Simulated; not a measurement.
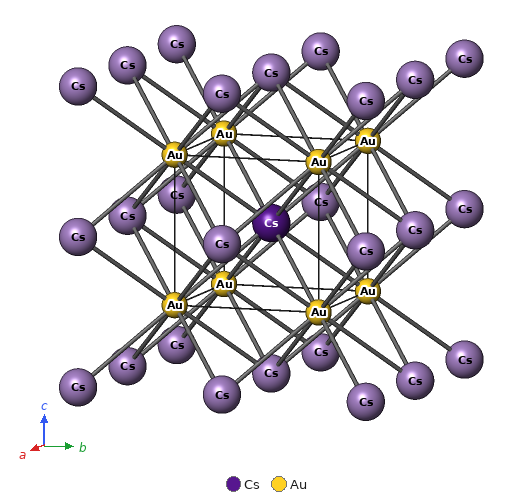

Crystal structure, ball-and-stick style, seen slightly off an axis. Thin lines show the simulation cell, with boundary atoms drawn in all their periodic places. Periodic images bonded to atoms of the box are shown as well, in fainter colours.

Full input:
```yaml
crystal:
  lattice:
    - [4.3730489096, 0.0, 0.0]
    - [0.0, 4.3730489096, 0.0]
    - [0.0, 0.0, 4.3730489096]
  atoms:
    - { symbol: Cs, position: [0.5, 0.5, 0.5] }
    - { symbol: Au, position: [0.0, 0.0, 0.0] }
basis:
  ecutwfc: 420
kpoints:
  mp_grid: { grid: [6, 6, 6] }
  band_path:
    path:
      - [[0.0, 0.0, 0.0], [0.0, 0.5, 0.0], [0.5, 0.5, 0.0], [0.0, 0.0, 0.0], [0.5, 0.5, 0.5], [0.0, 0.5, 0.0]]
      - [[0.5, 0.5, 0.5], [0.5, 0.5, 0.0]]
    npoints: 14
hamiltonian:
  xc: pbe
scf:
  occupations: { method: gaussian, width: 0.02 }
  n_extra_bands: 6
output:
  forces: true
  stress: true
  eigenvalues: true
  populations: true
  dos: { projected: true, de: 0.02, nscf_kmesh: { grid: [9, 9, 9] } }
  bader: true
  write_density: true
  write_potential: true
  elf: true
  volumetric_format: npy
```
Run as:
```sh
dft run input.yaml --threads 1 --pin off --max-ram 2048MiB --backend cpu --events-out ev --progress --plain --runs-dir out
```

Method used: DFT PBE, scalar-relativistic, plane waves, PAW. It ran with E_cut = 420 eV, a 6×6×6 mesh of k-points, Gaussian smearing of 0.02 eV, no spin polarisation.

How are the electrons shared out in a Bader analysis?

Answer. Cs +0.76 e; Au -0.76 e. The transfer is large, as in an ionic solid.

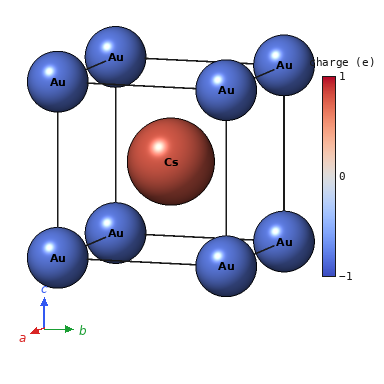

The atoms coloured by those charges.

Starting structure: a measured structure from the Crystallography Open Database. Earlier steps of the study may have refined or changed the cell and positions. It was run through an electronic-structure code as a DFT input.

Time and hardware: the PBE single point behind this (2 atoms in its input) took 7.8 s (wall time) on one thread of AMD EPYC 9R45 (Zen 5), with a peak memory of 0.39 GiB. The host was shared with other jobs. The program was a development build.
